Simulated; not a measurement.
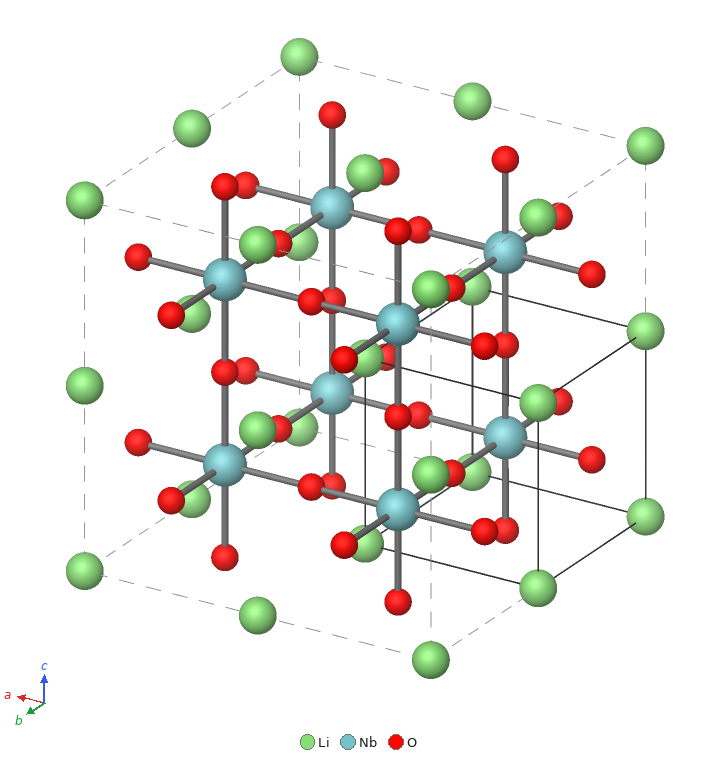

View from a general direction, drawn as a ball-and-stick model. One conventional unit cell is drawn solid; the view covers 2×2×2 cells.

LiNbO$_{3}$, space group Pm-3m (No. 221), a = 3.93 Å, b = 3.93 Å, c = 3.93 Å, α = 90.00°, β = 90.00°, γ = 90.00°.

All computed values are from DFT, PBEsol, plane waves, PAW. Settings: an energy cutoff of 420 eV, k-points on a 6×6×6 grid, no spin polarisation.

Question: Is it conducting or gapped at this level?

Answer: A semiconductor at this level, with a gap of 1.68 eV, indirect; the smallest direct gap is 2.47 eV.

Question: Give the high-frequency dielectric constant.

Answer: ε∞ averages 6.1.

The structure comes from a structure type filled with these elements by a generator (whether the compound takes this form wasn't checked). Earlier steps of the study may have refined or changed the cell and positions. An electronic-structure calculation with the program was run on it.

The PBEsol phonon run behind this took 32 s of wall time on 2 threads of AMD EPYC 7R13 (Zen 3), with a peak memory of 0.85 GiB. The host was shared with other jobs. The program was a development build.
